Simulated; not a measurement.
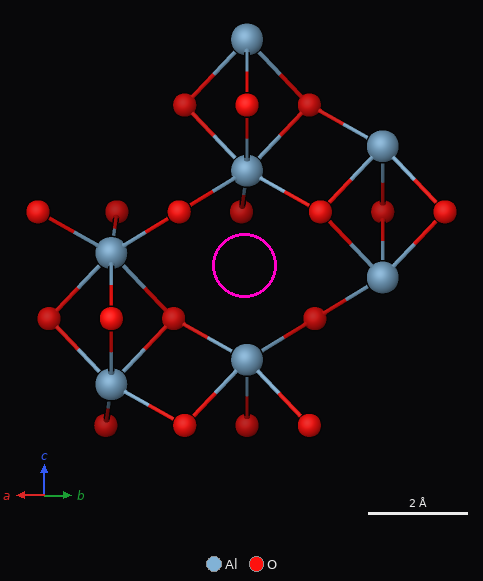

Perfect Al$_{2}$O$_{3}$. A ball-and-stick model of the atoms within 4.6 Å of one point, in a slice 3.4 Å thick across the line of sight, seen along [110].

The calculation used DFT, PBEsol, PAW, plane waves. (plane-wave cutoff 420 eV; k-point mesh 1 × 1 × 1; mesh shifted by (0.25, 0.25, 0.25); no spin polarisation) Fermi-Dirac smearing of 0.01 eV. A uniform background neutralises the charged cell. The axes drawn are those of the host's conventional cell.

An extra aluminium atom is put between the host's atoms (an interstitial) at the ringed place, in charge state −1. The supercell has 120 sites, and the atoms are relaxed at the host's cell.

Q: Predict the relaxed surroundings of the defect.

A: The Al atom starts at a place that has, in the undisturbed host, about 2 Al at 1.92 Å, 6 O at 1.92 to 2.04 Å around it and ends with 3 O at 1.89 to 1.95 Å, 1 Al at 2.23 Å. Of the host's atoms, an oxygen atom moves furthest from its site, by 0.53 Å. The Al atom itself moves about 0.53 Å from where it was put, the exact value depending on how a shift of the host is counted.

The relaxed defect, seen from the same direction:

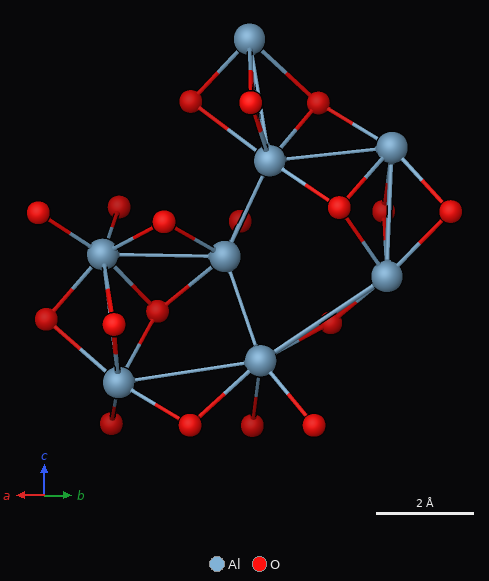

Limits of the set-up: the cell is charged, on a uniform background, and energies carry no finite-size correction.

Run time: the PBEsol relaxation behind this (121 atoms in its input) took 12 s of wall time on one NVIDIA GB200 GPU, with 8 threads of Arm Neoverse V2. Launch command: `dft run in.yaml --threads 8 --pin off --max-ram 118750MiB --runs-dir r --events-out ev --progress --plain --backend cuda --devices 0, --max-vram 170GiB`. The machine was shared, so the time is rough. The program was a development build.
